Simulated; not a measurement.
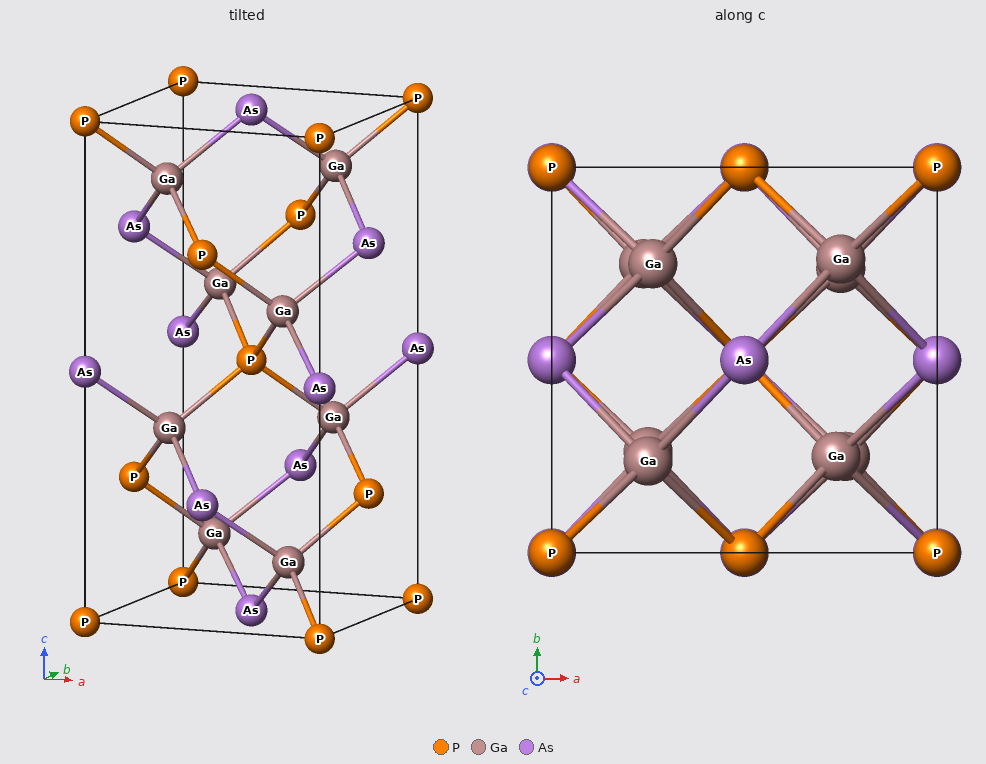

Structure drawing (ball-and-stick), viewed slightly off an axis and along the c axis. Lines trace the edges of the conventional unit cell.

Ga₂AsP, space group I-42d (No. 122), a = 5.558 Å, b = 5.558 Å, c = 11.106 Å, α = 90.00°, β = 90.00°, γ = 90.00°. The model was built from a structure type filled with these elements by a generator (whether the compound takes this form wasn't checked). Earlier steps of the study, as a rule a relaxation of our own, may have changed the cell and positions, so they can lie some per cent off the listed ones. A calculation with the program used it as input.

This one geometry was computed with an electronic-structure code (DFT, plane waves, PAW) at five levels of theory: HSE06, PBE, r2SCAN, PBE with spin-orbit coupling and PBE0. It was relaxed beforehand with r2SCAN.

Which level gives the highest pressure at this volume, and what does that say about its equilibrium volume?

Highest: PBE (2.6 GPa) and PBE with spin-orbit coupling (2.6 GPa), which points to the largest equilibrium volume. Lowest, with the smallest volume: r2SCAN (0.0 GPa) and PBE0 (0.4 GPa). Levels within 0.5 GPa of each other can't be told apart.

How does the band gap change with the level of theory?

PBE with spin-orbit coupling: a gap of 1.07 eV, direct; PBE: a gap of 1.13 eV, direct; r2SCAN: a gap of 1.65 eV, direct; HSE06: a gap of 2.06 eV, direct; PBE0: a gap of 2.66 eV, direct.

Collect the results in a table.

| level | cutoff (eV) | k-mesh of the run's cell | gap (eV) | pressure (GPa) |
| --- | --- | --- | --- | --- |
| HSE06 | 420 | 4×4×4 | 2.06 | 0.6 |
| PBE | 420 | 6×6×6 | 1.13 | 2.6 |
| r2SCAN | 500 | 6×6×6 | 1.65 | 0.0 |
| PBE with spin-orbit coupling | 420 | 6×6×6 | 1.07 | 2.6 |
| PBE0 | 420 | 4×4×4 | 2.66 | 0.4 |

Gaps are taken on the k-mesh or band path of each run.

Cost: 5 timed runs behind this (inputs of 8 atoms) took 17 s to 3.3 min of wall time each (median 75 s), on 4 threads of Arm Neoverse V2. Of these: PBE band structure, 17 s; r2SCAN single point, 20 s; PBE0 single point, 3.3 min; HSE06 single point, 3.3 min. Launch command: `dft run input.yaml --threads 4 --pin off --max-ram 6451MiB --backend cpu --events-out ev --progress --plain --runs-dir out`. The times give a sense of scale, and aren't a controlled comparison. The hosts were shared, so the times are rough. The program was a development build.
